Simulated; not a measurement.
# Cs on Co(0001): change of the work function, part 3 of 4

How does Cs on the fcc site change the work function of Co(0001) as the layer fills?

Plane-wave DFT, PBE, built-in PAW.

So far, work function, upper face (eV): step 2 (the clean slab) 4.93.

## 3. Adsorbate added, k-mesh 4×4×1, coverage 0.111 ML (continued)

Running mean over 2.03561 Å of the planar mean; the ramp of the sawtooth is left out. The electron's electrostatic potential energy less the Fermi level by z:

```
z (Å)  electron's electrostatic potential energy less the Fermi level (eV)
    4                                                                 4.97
    6                                                                 4.91
    8                                                                -3.47
   10                                                                -10.5
   12                                                                -10.5
   14                                                                -11.5
   16                                                                -4.21
   18                                                                0.433
   20                                                                 1.34
   22                                                                 1.55
   24                                                                 1.56
```

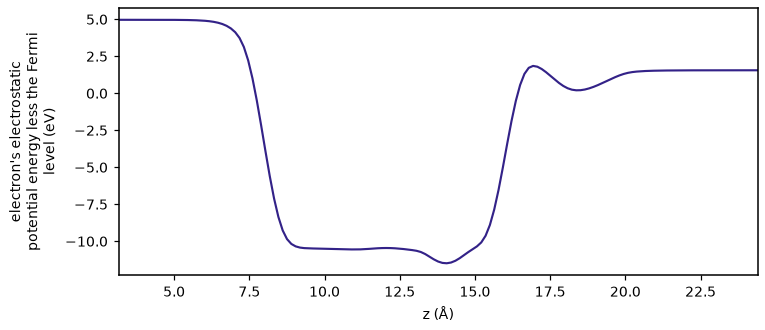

Electron's electrostatic potential energy less the Fermi level, plotted against z.

Site moment by element, in μB:

```csv
element,atoms,mean,spread (r.m.s.),least,largest
Co,36,1.77,0.03,1.73,1.82
Cs,1,-0.01,0.00,-0.01,-0.01
```

The atoms farthest from the mean of their element:

```csv
atom,"x, y, z (Å)",site moment (μB)
Co1,"2.51, 1.45, 9.00",1.82
Co9,"5.02, 5.80, 9.00",1.82
Co25,"7.53, 1.45, 9.00",1.82
Co13,"5.02, 1.45, 9.00",1.82
Co5,"3.76, 3.62, 9.00",1.82
Co17,"6.28, 3.62, 9.00",1.82
Co21,"7.53, 5.80, 9.00",1.82
Co33,"10.04, 5.80, 9.00",1.82
```

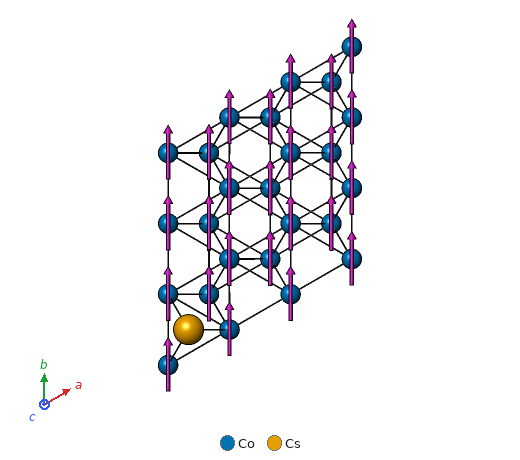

Site moment as arrows, the longest 1.82 μB. Up and down stand for the sign. Arrows give size and sign along the axis of quantisation, drawn up and down the page. Some periodic images of atoms are drawn too.

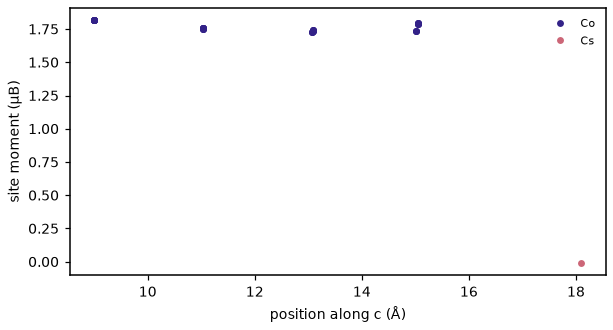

Site moment along the cell.

The relaxation took 6 steps and lowered the energy by 0.17 eV; the largest force on the free atoms ends at 0.0034 eV/Å.

The covered face has 1.56 eV, -3.37 eV against the clean one; the bare back face has moved by -0.02 eV, a measure of how thin the slab is.

## 4. Adsorbate added, k-mesh 6×6×1, coverage 0.25 ML

System of this step: Cs/Co(0001). The cell holds 17 atoms: 16 Co and 1 Cs. Its edges and angles: a = 5.020 Å, b = 5.020 Å, c = 27.551 Å, α = 90.0°, β = 90.0°, γ = 60.0°. Vacuum lies along c.

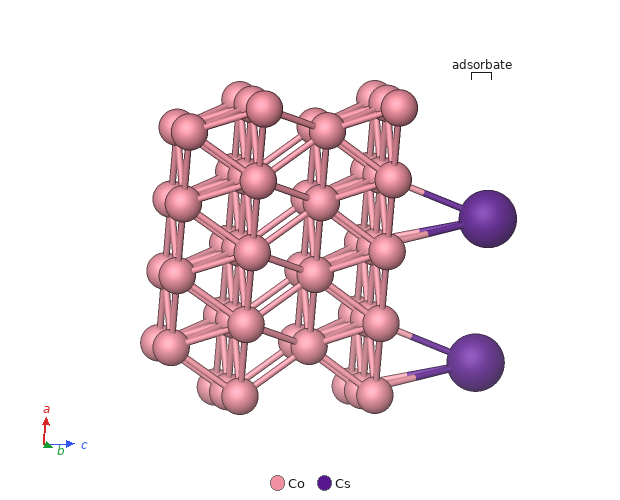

The cell of this step (cobalt pink, caesium purple). 2×1×1 cells are drawn. Some periodic images of atoms are drawn too.

Another coverage, to see how the dipoles act on each other as their distance changes.

Contents of input.yaml:

```yaml
crystal:
  lattice:
    - [5.02, 0.0, 0.0]
    - [2.51, 4.347447527, 0.0]
    - [0.0, 0.0, 27.5511662763]
  atoms:
    - { symbol: Co, position: [0.3333333333, 0.3333333333, 0.3266649371], spin: 1.82 }
    - { symbol: Co, position: [0.0, 0.0, 0.4005496497], spin: 1.76 }
    - { symbol: Co, position: [0.3333333333, 0.3333333333, 0.4747899592], spin: 1.74 }
    - { symbol: Co, position: [0.0, 0.0, 0.5454012703], spin: 1.79 }
    - { symbol: Co, position: [0.3333333333, 0.8333333333, 0.3266649371], spin: 1.82 }
    - { symbol: Co, position: [0.0, 0.5, 0.4005496497], spin: 1.76 }
    - { symbol: Co, position: [0.3333333333, 0.8333333333, 0.4747899592], spin: 1.74 }
    - { symbol: Co, position: [0.0, 0.5, 0.5454012703], spin: 1.79 }
    - { symbol: Co, position: [0.8333333333, 0.3333333333, 0.3266649371], spin: 1.82 }
    - { symbol: Co, position: [0.5, 0.0, 0.4005496497], spin: 1.76 }
    - { symbol: Co, position: [0.8333333333, 0.3333333333, 0.4747899592], spin: 1.74 }
    - { symbol: Co, position: [0.5, 0.0, 0.5454012703], spin: 1.79 }
    - { symbol: Co, position: [0.8333333333, 0.8333333333, 0.3266649371], spin: 1.82 }
    - { symbol: Co, position: [0.5, 0.5, 0.4005496497], spin: 1.76 }
    - { symbol: Co, position: [0.8333333333, 0.8333333333, 0.4747899592], spin: 1.74 }
    - { symbol: Co, position: [0.5, 0.5, 0.5454012703], spin: 1.79 }
    - { symbol: Cs, position: [0.1666666667, 0.1666666667, 0.6733350629] }
magnetization:
  spin_polarized: true
kpoints:
  mp_grid: { grid: [6, 6, 1] }
hamiltonian:
  xc: pbe
scf:
  occupations: { method: fermi_dirac, width: 0.1 }
  convergence: { dr2_threshold: 1.0e-08 }
efield:
  axis: 3
  dipole_correction: true
  ramp_position: 0.97
  ramp_width: 0.06
relax:
  f_tol: 0.02
  max_steps: 60
  constraints: [{ sites: [0, 1, 4, 5, 8, 9, 12, 13] }]
output:
  dos: { projected: true, e_range: [-8, 4] }
  write_potential: true
  write_density: true
  volumetric_format: npy
  elf: true
```

On the command line:

```
> dft run input.yaml --threads 4 --pin off --max-ram 16384MiB --backend cpu --events-out ev --progress --plain --runs-dir out
```

Numbers of over 12 decimals in the logs are rounded to 6 here.

Output:

```text
[...]
Crystal: 17 atoms, lattice volume = 601.282 Å³
Basis set: ecut = 420 eV, 11799 PW (Γ), exchange–correlation on 72×72×384 points (8 copies of the dense FFT grid, shifted against one another)
Bands: 186, of which v1, the nominal top of the filled ones, is band 141 counted from 1 (140 counted from 0)
Symmetry: 6 space group operations
k-points: 7 of 36 (time reversal used)
[...]
Starting moments: Σ|m| = 28.44 μB on 16 of 17 sites
[...]
SCF iter   1: F=—  HF=-87678.766907 eV  |F-HF|=—  |Δ(HF+E_count)|=         —  Δρ=4.23e-2 (↑9.44e-3 ↓4.23e-2)  dr2=3.47e1  dr2_m=2.23e0  M=27.809 μB ∫|m|=28.773 μB  β_m=1.00  ethr=3.10e-3  p=0.000 e·Å  D=3.50e-6 V/Å  ΔV_dip=-0.00 eV  dr2_dipole=2.86e0  V_vac-E_F(+/−)=7.33/7.33 eV  ⟨swp⟩=9.5  Hψ=13099  notcnv=0  defer=171
[...]
SCF iter  21: F=-87684.414976 eV  HF=-87684.414976 eV  |F-HF|=6.26e-10  |Δ(HF+E_count)|=   4.90e-9  Δρ=2.40e-7 (↑1.85e-7 ↓2.40e-7)  dr2=1.38e-9  dr2_m=8.87e-11  M=27.249 μB ∫|m|=29.968 μB  ethr=1.99e-12  p=0.338 e·Å  D=1.02e-1 V/Å  ΔV_dip=-2.81 eV  dr2_dipole=1.54e-10  V_vac-E_F(+/−)=2.17/4.98 eV  ⟨swp⟩=15.1  Hψ=19258  notcnv=0
SCF 1 converged in 21 iterations: F = -87684.414976 eV  dr2 = 1.38e-9
[...]
relax step   1: F+E_penalty+E_count = -87684.41497594 eV  Δ(F+E_penalty+E_count) = +0.000e0 eV  max|allowed force component| = 4.345e-1 eV/Å  Δτ_max = 0.0000 Å  (21 SCF iters, accepted)
[...]
SCF iter  15: F=-87684.446097 eV  HF=-87684.446097 eV  |F-HF|=2.98e-9  |Δ(HF+E_count)|=  2.62e-10  Δρ=5.21e-7 (↑1.71e-7 ↓5.21e-7)  dr2=3.32e-9  dr2_m=2.13e-10  M=27.241 μB ∫|m|=29.962 μB  ethr=1.90e-12  p=0.343 e·Å  D=1.03e-1 V/Å  ΔV_dip=-2.84 eV  dr2_dipole=2.02e-10  V_vac-E_F(+/−)=2.14/4.98 eV  ⟨swp⟩=12.3  Hψ=14745  notcnv=0
SCF 2 converged in 15 iterations: F = -87684.446097 eV  dr2 = 3.32e-9
[...]
relax step   2: F+E_penalty+E_count = -87684.44609691 eV  Δ(F+E_penalty+E_count) = -3.112e-2 eV  max|allowed force component| = 4.006e-1 eV/Å  Δτ_max = 0.0706 Å  (15 SCF iters, accepted)
SCF iter   1: F=—  HF=-87684.520545 eV  |F-HF|=—  |Δ(HF+E_count)|=         —  Δρ=1.96e-3 (↑1.18e-3 ↓1.96e-3)  dr2=1.04e-1  dr2_m=1.01e-2  M=27.212 μB ∫|m|=29.946 μB  β_m=1.00  ethr=1.23e-4  p=0.343 e·Å  D=1.03e-1 V/Å  ΔV_dip=-2.84 eV  dr2_dipole=3.82e-3  V_vac-E_F(+/−)=2.15/4.99 eV  ⟨swp⟩=7.1  Hψ=7438  notcnv=0  defer=182
[...]
SCF iter  14: F=-87684.515431 eV  HF=-87684.515431 eV  |F-HF|=5.41e-9  |Δ(HF+E_count)|=   1.98e-9  Δρ=6.40e-7 (↑2.60e-7 ↓6.40e-7)  dr2=5.66e-9  dr2_m=4.32e-10  M=27.215 μB ∫|m|=29.951 μB  ethr=2.32e-12  p=0.358 e·Å  D=1.08e-1 V/Å  ΔV_dip=-2.97 eV  dr2_dipole=2.15e-9  V_vac-E_F(+/−)=2.01/4.98 eV  ⟨swp⟩=11.2  Hψ=16916  notcnv=0
SCF 3 converged in 14 iterations: F = -87684.515431 eV  dr2 = 5.66e-9
relax step   3: F+E_penalty+E_count = -87684.51543053 eV  Δ(F+E_penalty+E_count) = -6.933e-2 eV  max|allowed force component| = 2.327e-1 eV/Å  Δτ_max = 0.1967 Å  (14 SCF iters, accepted)
[...]
relax step   4: F+E_penalty+E_count = -87684.53828731 eV  Δ(F+E_penalty+E_count) = -2.286e-2 eV  max|allowed force component| = 3.332e-2 eV/Å  Δτ_max = 0.1949 Å  (17 SCF iters, accepted)
SCF iter   1: F=—  HF=-87684.538540 eV  |F-HF|=—  |Δ(HF+E_count)|=         —  Δρ=4.90e-4 (↑3.66e-4 ↓4.90e-4)  dr2=3.26e-3  dr2_m=9.01e-4  M=27.102 μB ∫|m|=29.848 μB  β_m=1.00  ethr=7.36e-7  p=0.377 e·Å  D=1.13e-1 V/Å  ΔV_dip=-3.13 eV  dr2_dipole=6.72e-4  V_vac-E_F(+/−)=1.84/4.97 eV  ⟨swp⟩=3.4  Hψ=6395  notcnv=0  defer=190
[...]
SCF iter  12: F=-87684.538811 eV  HF=-87684.538811 eV  |F-HF|=2.31e-9  |Δ(HF+E_count)|=   2.85e-9  Δρ=4.39e-7 (↑2.91e-7 ↓4.39e-7)  dr2=3.34e-9  dr2_m=1.95e-10  M=27.095 μB ∫|m|=29.842 μB  ethr=1.00e-12  p=0.376 e·Å  D=1.13e-1 V/Å  ΔV_dip=-3.12 eV  dr2_dipole=6.64e-11  V_vac-E_F(+/−)=1.85/4.97 eV  ⟨swp⟩=8.9  Hψ=16267  notcnv=0
SCF 5 converged in 12 iterations: F = -87684.538811 eV  dr2 = 3.34e-9
relax step   5: F+E_penalty+E_count = -87684.53881136 eV  Δ(F+E_penalty+E_count) = -5.241e-4 eV  max|allowed force component| = 5.632e-3 eV/Å  Δτ_max = 0.0071 Å  (12 SCF iters, accepted)
[...]
SCF converged after 12 iterations
Magnetization: 27.0951 μB (154.0476 up, 126.9524 down)
Absolute magnetization: 29.8494 μB (∫|ρ↑−ρ↓|, with the PAW one-centre terms)
[...]
Per-site moments (μB) at R_I (Å): [(1.821902, 1.030734), (1.756355, 1.030734), (1.732935, 1.000628), (1.735707, 0.998928), (1.821902, 1.030734), (1.756355, 1.030734), (1.732935, 1.000628), (1.735707, 0.998928), (1.821902, 1.030734), (1.756355, 1.030734), (1.732935, 1.000628), (1.735707, 0.998928), (1.824434, 1.030734), (1.752329, 1.030734), (1.737727, 0.998928), (1.777862, 1.010184), (-0.011083, 1.402064)]
Free energy (F): -87684.538811 eV
[...]
Internal energy: -87683.957957 eV  (E = F + TS)
E sigma→0 (E₀):  -87684.248384 eV
Entropy (-TS):   -0.580855 eV (-34.168 meV/atom)
Fermi energy:    3.975361 eV
Dipole field:    D = 0.113132 V/Å  (p = 0.375926 e·Å, saw-weighted, corrected)
Work function:   Φ+ = 1.8549 eV   Φ− = 4.9719 eV
[...]
--- Forces (eV/Å), atoms counted from 1 ---
  atom   1  Co     0.00099579     0.00057492     0.50544424
  atom   2  Co     0.01308669     0.00755560    -0.50368207
  atom   3  Co    -0.00120728    -0.00069702    -0.00057285
  atom   4  Co    -0.00311582    -0.00179892    -0.00354160
  atom   5  Co     0.00000000    -0.00114984     0.50544424
  atom   6  Co    -0.00000000    -0.01511121    -0.50368207
  atom   7  Co    -0.00000000     0.00139404    -0.00057285
  atom   8  Co    -0.00000000     0.00359784    -0.00354160
  atom   9  Co    -0.00099579     0.00057492     0.50544424
  atom  10  Co    -0.01308669     0.00755560    -0.50368207
  atom  11  Co     0.00120728    -0.00069702    -0.00057285
  atom  12  Co     0.00311582    -0.00179892    -0.00354160
  atom  13  Co     0.00000000    -0.00000000     0.50327121
  atom  14  Co    -0.00000000     0.00000000    -0.50540868
  atom  15  Co    -0.00000000    -0.00000000     0.00131304
  atom  16  Co    -0.00000000    -0.00000000     0.00222289
  atom  17  Cs     0.00000000     0.00000000     0.00563179
  max |Σ_I F_I| component: 2.66e-5 eV/Å
--- Band table (eV; the first three rows and the last of 14) ---
  k-point 0 ↑: bands = [... 137 lower, 3.0504, 3.0504, 3.0519, 3.2011, 3.2011, 3.2068, 3.2681, 3.2681, ... 41 higher]
  k-point 1 ↑: bands = [... 137 lower, 2.9987, 3.0015, 3.0074, 3.0524, 3.0580, 3.0605, 3.0824, 3.1751, ... 41 higher]
  k-point 2 ↑: bands = [... 137 lower, 2.7376, 2.7394, 2.7702, 2.8338, 2.8935, 2.9057, 2.9093, 2.9122, ... 41 higher]
  k-point 6 ↓: bands = [... 137 lower, 4.6571, 4.7387, 4.7484, 4.7549, 4.7624, 4.7648, 4.8214, 4.8229, ... 41 higher]
--- Relaxed structure (5 steps of the walk, 5 accepted, 0 SCFs on fresh bases) ---
  F+E_penalty+E_count = -87684.53881136 eV   max|allowed force component| = 5.632e-3 eV/Å
  atoms:
    - { symbol: Co, position: [0.333333, 0.333333, 0.326665] }
    - { symbol: Co, position: [2.6667121670171407e-17, 2.6667121670171404e-17, 0.400550] }
    - { symbol: Co, position: [0.333771, 0.333771, 0.474854] }
    - { symbol: Co, position: [-0.00121609, -0.00121609, 0.545266] }
    - { symbol: Co, position: [0.333333, 0.833333, 0.326665] }
    - { symbol: Co, position: [0.0, 0.500000, 0.400550] }
    - { symbol: Co, position: [0.333771, 0.832458, 0.474854] }
    - { symbol: Co, position: [-0.00121609, 0.502432, 0.545266] }
    - { symbol: Co, position: [0.833333, 0.333333, 0.326665] }
    - { symbol: Co, position: [0.5, 2.6667121670171404e-17, 0.400550] }
    - { symbol: Co, position: [0.832458, 0.333771, 0.474854] }
    - { symbol: Co, position: [0.502432, -0.00121609, 0.545266] }
    - { symbol: Co, position: [0.833333, 0.833333, 0.326665] }
    - { symbol: Co, position: [0.5, 0.500000, 0.400550] }
    - { symbol: Co, position: [0.833333, 0.833333, 0.474560] }
    - { symbol: Co, position: [0.5, 0.500000, 0.546608] }
    - { symbol: Cs, position: [0.166667, 0.166667, 0.656678] }
```

It took 7.6 min on 4 threads of Arm Neoverse V1, shared host; peak memory 3.3 GiB.

Step by step:

| step | energy less that of the first step (eV) | largest force component (eV/Å) |
| --- | --- | --- |
| 1 | 0.0000 | 0.4345 |
| 2 | -0.0311 | 0.4006 |
| 3 | -0.1005 | 0.2327 |
| 4 | -0.1233 | 0.0333 |
| 5 | -0.1238 | 0.0056 |

Forces are held to the 6 operations that the run works with; a distortion that breaks them can't arise in this run.

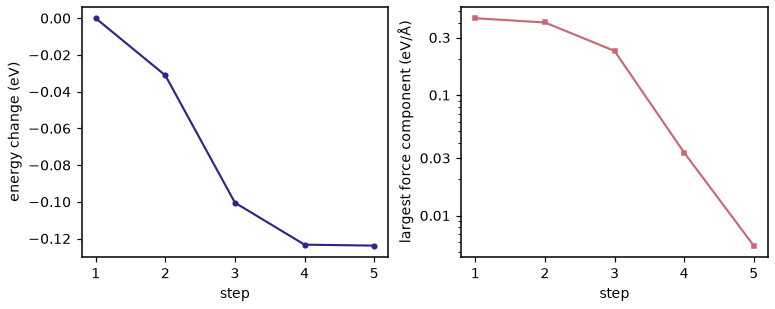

Energy and largest force along the relaxation.

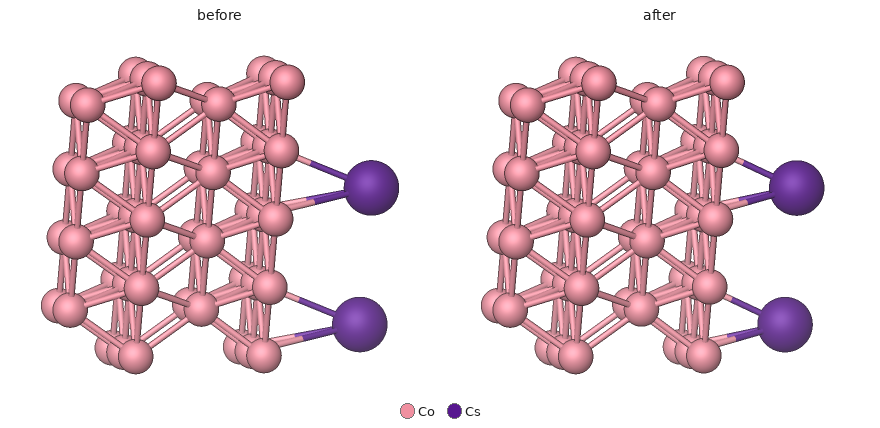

The structure before and after the relaxation, drawn at the same scale.

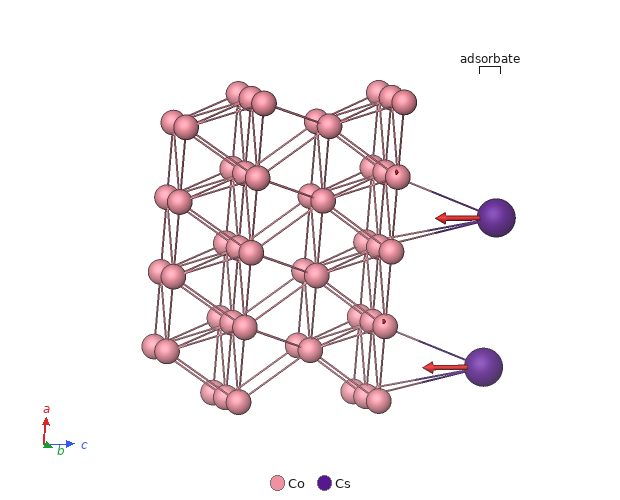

Displacements in the relaxation, exaggerated; the longest in the cell stands for 0.46 Å. 2×1×1 cells are drawn. Some periodic images of atoms are drawn too.

The atoms that moved most (Å):

| atom | dx | dy | dz | length |
| --- | --- | --- | --- | --- |
| Cs17 | 0.000 | 0.000 | -0.459 | 0.459 |
| Co16 | 0.000 | 0.000 | 0.033 | 0.033 |
| Co8 | 0.000 | 0.011 | -0.004 | 0.011 |
| Co12 | 0.009 | -0.005 | -0.004 | 0.011 |
| Co4 | -0.009 | -0.005 | -0.004 | 0.011 |
| Co15 | 0.000 | 0.000 | -0.006 | 0.006 |

The relaxed structure:

```cif
data_structure
_symmetry_space_group_name_H-M 'P 1'
_symmetry_Int_Tables_number 1
_cell_length_a 5.0200
_cell_length_b 5.0200
_cell_length_c 27.5512
_cell_angle_alpha 90.000
_cell_angle_beta 90.000
_cell_angle_gamma 60.000
_cell_volume 601.28
loop_
_atom_site_label
_atom_site_type_symbol
_atom_site_fract_x
_atom_site_fract_y
_atom_site_fract_z
_atom_site_occupancy
Co1 Co 0.33333 0.33333 0.32666 1
Co2 Co 0.00000 0.00000 0.40055 1
Co3 Co 0.33377 0.33377 0.47485 1
Co4 Co 0.99878 0.99878 0.54527 1
Co5 Co 0.33333 0.83333 0.32666 1
Co6 Co 0.00000 0.50000 0.40055 1
Co7 Co 0.33377 0.83246 0.47485 1
Co8 Co 0.99878 0.50243 0.54527 1
Co9 Co 0.83333 0.33333 0.32666 1
Co10 Co 0.50000 0.00000 0.40055 1
Co11 Co 0.83246 0.33377 0.47485 1
Co12 Co 0.50243 0.99878 0.54527 1
Co13 Co 0.83333 0.83333 0.32666 1
Co14 Co 0.50000 0.50000 0.40055 1
Co15 Co 0.83333 0.83333 0.47456 1
Co16 Co 0.50000 0.50000 0.54661 1
Cs17 Cs 0.16667 0.16667 0.65668 1
```

This step gave:

* energy at zero smearing: -87684.2484 eV
* total moment: 27.10 μB
* work function, upper face: 1.855 eV
* work function, lower face: 4.972 eV
* dipole along the normal: 0.3759 e·Å
* step between the vacuum levels: -3.117 eV

Running mean over 2.03561 Å of the planar mean; the ramp of the sawtooth is left out. Table of electron's electrostatic potential energy less the Fermi level by z:

| z (Å) | electron's electrostatic potential energy less the Fermi level (eV) |
| --- | --- |
| 4 | 4.97 |
| 6 | 4.91 |
| 8 | -3.47 |
| 10 | -10.5 |
| 12 | -10.5 |
| 14 | -11.5 |
| 16 | -4.59 |
| 18 | -3.18 |
| 20 | 0.703 |
| 22 | 1.76 |
| 24 | 1.85 |

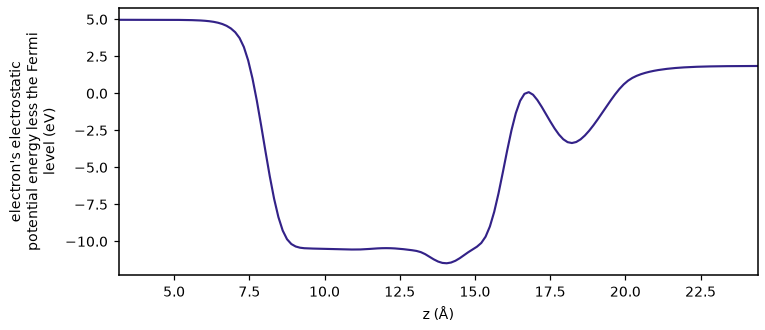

Electron's electrostatic potential energy less the Fermi level against z.

The density of states has structure finer than the step of the table below, so its rows give means over 0.5 eV, whole bins alone (the curve runs from -8 to 1.98 eV). Peaks (eV: height): total -3.34: 56.6, -2.53: 56.8, -2.17: 55.9, -1.11: 68.7, -0.90: 68.8, -0.81: 79.3, -0.75: 61.1; up -3.34: 47.3, -2.89: 32.4, -2.44: 42.8, -1.65: 39.7, -1.08: 50.2, -0.87: 36.1, -0.81: 50.4; down -0.93: 37.9, -0.84: 46.2, -0.75: 37.5, -0.36: 37.0, 0.09: 38.2, 1.02: 39.7, 1.11: 50.3.

Table of density of states by energy, zero at the Fermi level; means over each step; values in states/eV a cell:

| energy (eV) | total | up | down |
| --- | --- | --- | --- |
| -7.5 | 0.920 | 0.468 | 0.452 |
| -7.0 | 2.03 | 1.07 | 0.961 |
| -6.5 | 1.97 | 1.03 | 0.940 |
| -6.0 | 2.68 | 1.38 | 1.30 |
| -5.5 | 2.66 | 1.63 | 1.03 |
| -5.0 | 8.79 | 6.79 | 2.00 |
| -4.5 | 15.1 | 12.6 | 2.54 |
| -4.0 | 16.2 | 11.3 | 4.97 |
| -3.5 | 25.9 | 18.0 | 7.90 |
| -3.0 | 26.0 | 17.0 | 9.05 |
| -2.5 | 38.9 | 27.0 | 11.9 |
| -2.0 | 29.8 | 18.2 | 11.6 |
| -1.5 | 37.5 | 21.9 | 15.7 |
| -1.0 | 53.4 | 28.6 | 24.8 |
| -0.5 | 26.1 | 7.13 | 18.9 |
| 0.0 | 16.2 | 3.88 | 12.4 |
| 0.5 | 19.4 | 1.99 | 17.4 |
| 1.0 | 30.8 | 3.97 | 26.9 |
| 1.5 | 11.0 | 3.90 | 7.13 |

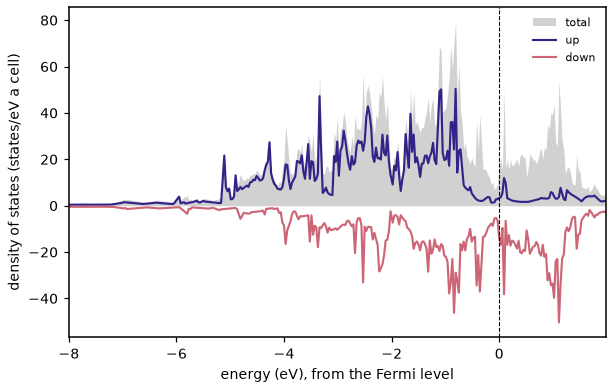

Density of states, plotted against energy. Down spins are drawn negative.

(Continued in part 4 of 4.)

[Logs are printed without paths, hosts, clocks, repeated set-up lines and the standing remarks that a program may print on its own settings, such as how far it seeks lower states.]

[Hosts, paths, dates, database ids (printed as entryN), source tags and the programs' standing remarks are cut or masked in the printed files.]

[Maps of the electrostatic potential energy from the program leave out the sawtooth potential of an applied field or a dipole correction, so their vacuum need not be flat; planar profiles and work functions include it.]
